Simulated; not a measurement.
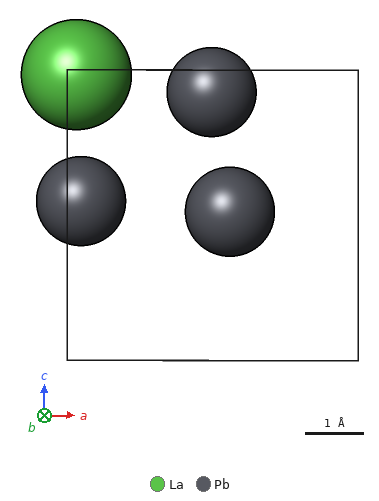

Starting frame of a dynamics run of a 4-atom cell of LaPb$_{3}$. A spheres-only model of the simulation cell, seen along the b axis.

All numbers below come from DFT, PAW plane waves, PBE.

Input
```yaml
crystal:
  lattice:
    - [5.06939, -0.013161, -0.005369]
    - [-0.013161, 5.081346, -0.013088]
    - [-0.005369, -0.013088, 5.054944]
  atoms:
    - { symbol: La, position: [0.032114, 0.9686, 0.983356] }
    - { symbol: Pb, position: [0.047949, 0.571312, 0.547994] }
    - { symbol: Pb, position: [0.559004, 0.941807, 0.512496] }
    - { symbol: Pb, position: [0.496261, 0.547154, 0.924302] }
kpoints:
  mp_grid: { grid: [3, 3, 3] }
magnetization:
  spin_polarized: false
scf:
  occupations: { method: cold, width: 0.15 }
hamiltonian:
  pseudopotentials: { kind: paw }
  xc: pbe
basis:
  ecutwfc: 420
md:
  timestep: 1.5
  n_steps: 60
  ensemble: nve
  temperature: 300.0
  initial_velocities: maxwell_boltzmann
  seed: 930132
```

Launched with:
```bash
dft run input.yaml --threads 2 --pin off --max-ram 2560MiB --backend cpu --events-out ev --progress --plain --runs-dir out
```

### Predict how the run goes.

The mean temperature in the second half is 3137 K (standard deviation 362 K). The starting point lies high in potential energy, and that energy turns into motion. The potential energy still changes at the end, so equilibrium isn't shown. The potential energy in the second half lies on average 275 meV per atom below the first frame. The first frame is far from relaxed (forces up to 3.1 eV/Å), so much of the motion is the structure settling. In the second half of the run the atoms are, in the root-mean-square, this far from where they began (common drift taken out): Pb 0.26 Å, La 0.21 Å. The run lasts only 90 fs, too short to tell vibration from diffusion.

Along the run (each row but the first and the last is the mean over the interval that it begins):

| time (fs) | potential energy (meV/atom) | T (K) |
| --- | --- | --- |
| 0.0 | 0.0 | 300 |
| 10.5 | -21.2 | 518 |
| 21.0 | -73.7 | 1060 |
| 31.5 | -140.3 | 1746 |
| 42.0 | -203.9 | 2403 |
| 52.5 | -253.8 | 2917 |
| 63.0 | -287.0 | 3259 |
| 73.5 | -305.1 | 3446 |
| 84.0 | -309.5 | 3492 |

The paths of the atoms, magnified 2 times:

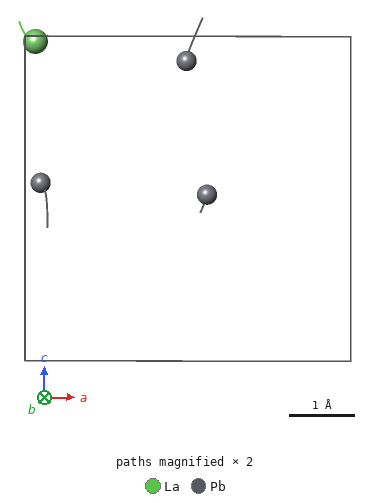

Limits of the set-up: the k-point mesh may be coarse for a cell with partly filled bands.

Run time: the run behind this (4 atoms in its input) took 91 s (wall time) on 2 threads of Arm Neoverse V2. The host was shared, so the time is rough. The program was a development build.
